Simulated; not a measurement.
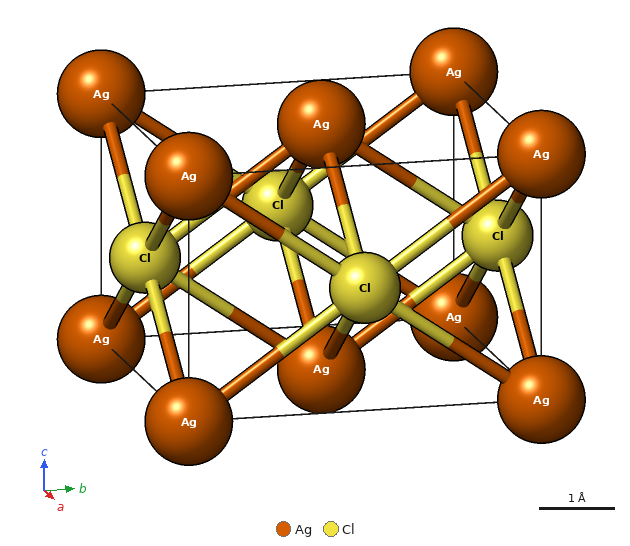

Shown here is a ball-and-stick view of the crystal, taken slightly off an axis. The box is the conventional unit cell; atoms on or close to its faces, edges and corners are drawn wherever they repeat.

AgCl, space group Cmmm (No. 65), a = 4.715 Å, b = 4.889 Å, c = 3.396 Å, α = 90.00°, β = 90.00°, γ = 90.00°. The initial geometry was a structure type filled with these elements by a generator (whether the compound takes this form wasn't checked). The cell was then strained or its atoms displaced on purpose. It went into a calculation with the program.

This one geometry was computed with an electronic-structure code (DFT, plane waves, PAW) at three levels of theory: r2SCAN, PBE and HSE06. It was relaxed with r2SCAN and then strained.

**Which level gives the highest pressure at this volume, and what does that say about its equilibrium volume?**

Highest: PBE (1.6 GPa) and HSE06 (1.3 GPa), which points to the largest equilibrium volume. Lowest, with the smallest volume: r2SCAN (0.0 GPa). Levels within 0.5 GPa of each other can't be told apart.

**How does the band gap change with the level of theory?**

PBE: a gap of 0.47 eV, indirect; r2SCAN: a gap of 1.11 eV, indirect; HSE06: a gap of 1.90 eV, indirect.

**Collect the results in a table.**

| level | cutoff (eV) | k-mesh of the run's cell | gap (eV) | pressure (GPa) |
| --- | --- | --- | --- | --- |
| r2SCAN | 500 | 8×8×8 | 1.11 | 0.0 |
| PBE | 420 | 8×8×8 | 0.47 | 1.6 |
| HSE06 | 420 | 6×6×6 | 1.90 | 1.3 |

Gaps are taken on the k-mesh, the band path or extra points of each run.

Wall time of the runs with 2 atoms in the input: PBE single point, 1.4 s; r2SCAN single point, 3.4 s; HSE06 single point, 31 s. They ran on 4 threads (processor not recorded). This isn't a like-for-like benchmark. The program was a development build.
